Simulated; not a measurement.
# Cs2PdCl4: a changed input and its effect

System: Cs2PdCl4 (P4/mmm, 7 atoms in the cell).
Method of run 1: DFT with PBEsol, PAW plane waves, no spin polarisation.

The structure is a generated one, with these elements put on the sites of a known structure type; it need not be a known phase. Text and figures count atoms from 1; the logs count them from 0 in places.

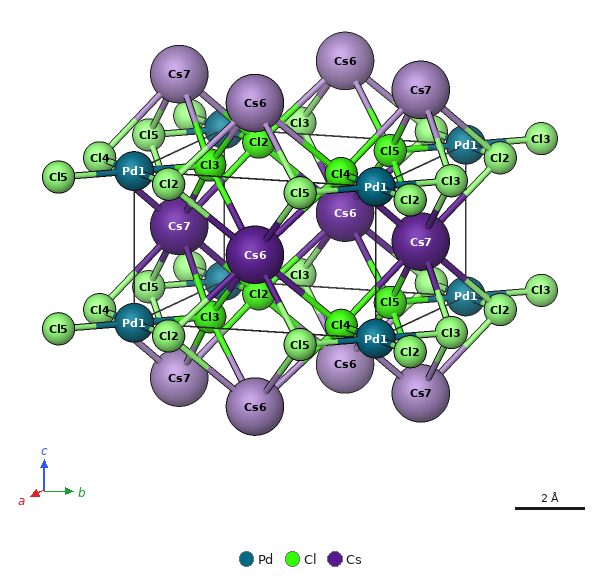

Figure 1. The structure (ball-and-stick view of the cell of the calculation, seen slightly off an axis; neighbours outside the cell are drawn fainter; atoms are numbered from 1 in the order of the input).

**The input, run 1**
```yaml
crystal:
  lattice:
    - [7.529527, 0.0, 0.0]
    - [0.0, 7.529527, 0.0]
    - [0.0, 0.0, 4.501108]
  atoms:
    - { symbol: Pd, position: [0.0, 0.0, 0.0] }
    - { symbol: Cl, position: [0.2278, 0.2278, 0.0] }
    - { symbol: Cl, position: [0.7722, 0.2278, 0.0] }
    - { symbol: Cl, position: [0.7722, 0.7722, 0.0] }
    - { symbol: Cl, position: [0.2278, 0.7722, 0.0] }
    - { symbol: Cs, position: [0.0, 0.5, 0.5] }
    - { symbol: Cs, position: [0.5, 0.0, 0.5] }
  symmetry: { tolerance: 0.0003 }
kpoints:
  mp_grid: { grid: [3, 3, 4], shift: [0, 0, 0] }
magnetization:
  spin_polarized: false
scf:
  occupations: { method: cold, width: 0.0252 }
hamiltonian:
  pseudopotentials: { kind: paw }
  xc: pbesol
basis:
  ecutwfc: 420
output:
  forces: true
  stress: true
  eigenvalues: true
  write_density: true
  write_potential: true
  elf: true
  volumetric_format: npy
```

Command:
```bash
dft run input.yaml --threads 1 --pin off --max-ram 2560MiB --backend cpu --events-out ev --progress --plain --runs-dir out
```

Hardware: 1 thread of Arm Neoverse V2, 24 GiB of memory available, shared host.

**Output, shortened to warnings, some set-up lines, iterations and results (run 1)**
```
WARN: The input density's exchange-correlation potential varies sharply where the density is thin. Do not read a vacuum level from v_tot or v_xc, or from such a field of the output density. On a cell that repeats whose density bears no net charge and no dipole along the vacuum's axis use v_es (v_loc + v_h of the components); under efield.dipole_correction with no amplitude use v_es + v_field, …
Basis set: ecut = 420 eV, 5007 PW (Γ), exchange–correlation on 108×108×64 points (8 copies of the dense FFT grid, shifted against one another)
Symmetry: 16 space group operations
k-points: 9 of 36
Initial density: superposition of atomic densities (neutral atoms: chi_scale 0, normalization atom), corrected by the library's trained network
[...]
SCF iter   1: F=—  HF=-22331.078272 eV  |F-HF|=—  |Δ(HF+E_count)|=         —  Δρ=3.49e-3  dr2=4.27e-2  ethr=1.77e-3  ⟨swp⟩=9.4  Hψ=1740  notcnv=0  defer=5
SCF iter   2: F=—  HF=-22331.069494 eV  |F-HF|=—  |Δ(HF+E_count)|=   8.78e-3  S|Δr|=    0.00e0  Δρ=1.50e-3  dr2=6.05e-3  ethr=6.67e-5  ⟨swp⟩=2.3  Hψ=696  notcnv=0  defer=20
SCF iter   3: F=—  HF=-22331.069273 eV  |F-HF|=—  |Δ(HF+E_count)|=   2.21e-4  S|Δr|=    0.00e0  Δρ=9.17e-4  dr2=2.89e-3  ethr=9.46e-6  ⟨swp⟩=2.0  Hψ=644  notcnv=0  defer=20
SCF iter   4: F=—  HF=-22331.068995 eV  |F-HF|=—  |Δ(HF+E_count)|=   2.78e-4  S|Δr|=    0.00e0  Δρ=3.20e-4  dr2=2.95e-4  ethr=4.51e-6  ⟨swp⟩=2.1  Hψ=476  notcnv=0  defer=20
SCF iter   5: F=—  HF=-22331.069129 eV  |F-HF|=—  |Δ(HF+E_count)|=   1.34e-4  S|Δr|=    0.00e0  Δρ=5.75e-5  dr2=3.41e-5  ethr=4.61e-7  ⟨swp⟩=2.0  Hψ=519  notcnv=0  defer=20
SCF iter   6: F=—  HF=-22331.068982 eV  |F-HF|=—  |Δ(HF+E_count)|=   1.47e-4  S|Δr|=    0.00e0  Δρ=2.34e-5  dr2=2.77e-6  ethr=5.32e-8  ⟨swp⟩=2.0  Hψ=549  notcnv=0  defer=20
SCF iter   7: F=—  HF=-22331.068982 eV  |F-HF|=—  |Δ(HF+E_count)|=   3.21e-7  S|Δr|=    0.00e0  Δρ=8.09e-6  dr2=2.85e-7  ethr=4.32e-9  ⟨swp⟩=2.1  Hψ=560  notcnv=0  defer=20
SCF iter   8: F=-22331.068982 eV  HF=-22331.068982 eV  |F-HF|=4.82e-9  |Δ(HF+E_count)|=   5.44e-8  S|Δr|=    0.00e0  Δρ=1.92e-6  dr2=1.54e-8  ethr=1.56e-10  ⟨swp⟩=16.3  …
SCF 1 converged in 8 iterations: F = -22331.068982 eV  dr2 = 1.54e-8
WARN: The input density's exchange-correlation potential varies sharply where the density is thin. Do not read a vacuum level from v_tot or v_xc, or from such a field of the output density. On a cell that repeats whose density bears no net charge and no dipole along the vacuum's axis use v_es …
SCF converged after 8 iterations
Stability not checked: this state was not tested for a lower state beside it, because cold or Methfessel-Paxton smearing, or corrected tetrahedra, fill the levels in a way that the test cannot read (fill_not_monotonic; see scf.lower_state_search)
Free energy (F): -22331.068982 eV
Harris-Foulkes:  -22331.068982 eV  (|F-HF|=4.82e-9)
[...]
```

The input of run 2 differs as follows (lines with − go, lines with + come):
```diff
-  occupations: { method: cold, width: 0.0252 }
+  occupations: { method: methfessel_paxton, width: 0.005 }
+  algorithm: density_mixing
+  hubbard: { sites: [{ species: Pd, l: d, u_eff: 3.0 }], double_counting: fll }
-  write_density: true
-  write_potential: true
-  elf: true
-  volumetric_format: npy
```

What does this change do to the results?

The total energies belong to different models, so their difference says nothing on which is more stable or more accurate. The gap on the mesh goes from 1.35 to 2.01 eV. The largest force goes from 1.095 to 1.043 eV/Å. The SCF takes 10 iterations against 8. The two runs start from different initial densities, which also moves the count.

**Output, shortened to warnings, some set-up lines, iterations and results (run 2)**
```
Basis set: ecut = 420 eV, 5007 PW (Γ), exchange–correlation on 108×108×64 points (8 copies of the dense FFT grid, shifted against one another)
Symmetry: 16 space group operations
k-points: 9 of 36
Initial density: superposition of atomic densities (chi_scale 0.1, normalization cell, long waves of neutral atoms under a Hubbard term (reshape's long-wave potential 0.01 eV rms, cloud 3.46 Å wide))
[...]
SCF iter   1: F=—  HF=-22333.916717 eV  |F-HF|=—  |Δ(HF+E_count)|=         —  Δρ=5.68e-2  dr2=1.30e1  ethr=3.10e-3  ⟨swp⟩=10.4  Hψ=1803  notcnv=0
SCF iter   2: F=—  HF=-22331.188744 eV  |F-HF|=—  |Δ(HF+E_count)|=    2.73e0  S|Δr|=    0.00e0  Δρ=2.63e-2  dr2=2.42e0  ethr=3.10e-3  ⟨swp⟩=3.6  Hψ=804  notcnv=0  defer=20
SCF iter   3: F=—  HF=-22330.547082 eV  |F-HF|=—  |Δ(HF+E_count)|=   6.42e-1  S|Δr|=    0.00e0  Δρ=1.51e-2  dr2=1.05e0  ethr=3.10e-3  ⟨swp⟩=3.1  Hψ=771  notcnv=0  defer=19
SCF iter   4: F=—  HF=-22330.238928 eV  |F-HF|=—  |Δ(HF+E_count)|=   3.08e-1  S|Δr|=    0.00e0  Δρ=3.50e-3  dr2=1.00e-1  ethr=1.64e-3  ⟨swp⟩=4.6  Hψ=715  notcnv=0  defer=18
SCF iter   5: F=—  HF=-22330.216798 eV  |F-HF|=—  |Δ(HF+E_count)|=   2.21e-2  S|Δr|=    0.00e0  Δρ=2.11e-3  dr2=2.20e-2  ethr=1.56e-4  ⟨swp⟩=4.0  Hψ=704  notcnv=0  defer=18
SCF iter   6: F=—  HF=-22330.222146 eV  |F-HF|=—  |Δ(HF+E_count)|=   5.35e-3  S|Δr|=    0.00e0  Δρ=4.58e-4  dr2=1.10e-3  ethr=3.44e-5  ⟨swp⟩=4.0  Hψ=563  notcnv=0  defer=18
SCF iter   7: F=—  HF=-22330.224268 eV  |F-HF|=—  |Δ(HF+E_count)|=   2.12e-3  S|Δr|=    0.00e0  Δρ=1.31e-4  dr2=8.97e-5  ethr=1.71e-6  ⟨swp⟩=5.4  Hψ=702  notcnv=0  defer=18
SCF iter   8: F=—  HF=-22330.224319 eV  |F-HF|=—  |Δ(HF+E_count)|=   5.17e-5  S|Δr|=    0.00e0  Δρ=4.60e-5  dr2=8.57e-6  ethr=1.40e-7  ⟨swp⟩=4.0  Hψ=670  notcnv=0  defer=18
SCF iter   9: F=—  HF=-22330.224332 eV  |F-HF|=—  |Δ(HF+E_count)|=   1.25e-5  S|Δr|=    0.00e0  Δρ=1.04e-5  dr2=4.44e-7  ethr=1.34e-8  ⟨swp⟩=2.0  Hψ=576  notcnv=0  defer=18
SCF iter  10: F=-22330.224332 eV  HF=-22330.224332 eV  |F-HF|=1.60e-8  |Δ(HF+E_count)|=   4.86e-7  S|Δr|=    0.00e0  Δρ=3.24e-6  dr2=4.49e-8  ethr=1.56e-10  ⟨swp⟩=15.9  …
SCF 1 converged in 10 iterations: F = -22330.224332 eV  dr2 = 4.49e-8
SCF converged after 10 iterations
Stability not checked: this state was not tested for a lower state beside it, because cold or Methfessel-Paxton smearing, or corrected tetrahedra, fill the levels in a way that the test cannot read (fill_not_monotonic; see scf.lower_state_search)
Free energy (F): -22330.224332 eV
Harris-Foulkes:  -22330.224332 eV  (|F-HF|=1.60e-8)
Internal energy: -22330.224332 eV  (E = F + TS)
E sigma→0 (E₀):  -22330.224332 eV
Fermi energy:    2.523564 eV
Step filling:    the computed levels leave a gap of 2.0106 eV = 402.1 smearing widths at the electron count; against every level under it full and every level over it empty, smearing changes F+E_penalty+E_count by +0.00e0 meV and its σ→0 estimate by +0.00e0 meV
--- Per-component energies (eV) ---
  E_band       = -645.331869
  E_kinetic    = 1437.202432
  E_local      = -6347.141155  (includes V_loc(G=0)·N_el)
  E_nonlocal   = 398.602160
  E_hartree    = 2592.822463
  E_xc         = -934.380330
  E_vxc        = -945.391152  (∫ρ·V_xc dr)
  E_hubbard    = 0.832366  (on-site DFT+U / exact-exchange correction)
  E_vhub       = -11.878074  (the Hubbard potential's part of the band-sum identity)
  E_paw        = -16219.212401  (= ΣΔE_a)
  E_vpaw       = -362.382651  (= ΣTr[D̂ρ^β])
  E_aug_tail   = 0.000579  (compensation charges beyond the density's cutoff)
  E_ewald      = -3259.855018
  E_core_change = 0.904573  (= ΣΔE_core)
  E_smearing   = -0.000000  (= −TS)
  E_closure    = 0.000000  (closes the sum)
  Σ components = -22330.224332   (vs F -22330.224332, Δ=0.00e0)
--- Forces (eV/Å), atoms counted from 1 ---
  atom   1  Pd     0.00000000    -0.00000000     0.00000000
  atom   2  Cl    -0.73725450    -0.73725450     0.00000000
  atom   3  Cl     0.73725450    -0.73725450     0.00000000
  atom   4  Cl     0.73725450     0.73725450     0.00000000
  atom   5  Cl    -0.73725450     0.73725450     0.00000000
  atom   6  Cs     0.00000000     0.00000000     0.00000000
  atom   7  Cs     0.00000000     0.00000000     0.00000000
  max |Σ_I F_I| component: 3.33e-16 eV/Å
--- Stress (GPa, compression-positive) ---
       -3.161796       0.000000       0.000000
        0.000000      -3.161796       0.000000
        0.000000       0.000000       0.190095
  P = ⅓ Tr σ = -2.0445 GPa (-20.445 kbar)
Occupation matrices written to [file]
```

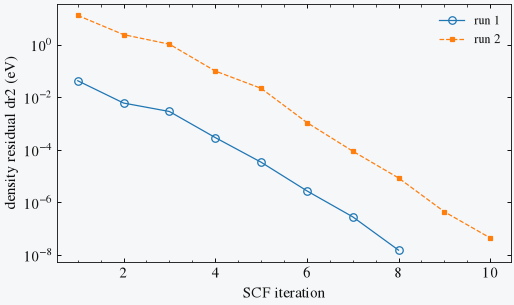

Figure 2. Convergence of the two runs: density residual dr2 against the SCF iteration. Run 1 takes 8 iterations in all, and run 2 takes 10.

**The two runs side by side**

| quantity | run 1 | run 2 |
| --- | --- | --- |
| outcome | converged | converged |
| free energy per atom (eV) | −3190.1527 | −3190.0320 |
| gap on the mesh (eV) | 1.35 | 2.01 |
| pressure (GPa) | −2.14 | −2.04 |
| largest force (eV/Å) | 1.095 | 1.043 |
| SCF iterations | 8 | 10 |
| irreducible k-points | 9 | 9 |
| plane waves at Γ | 5007 | 5007 |
| wall time (shared host) | 7.7 s | 9.6 s |

For run 1: Warnings: the exchange-correlation potential is rough where the density is thin.
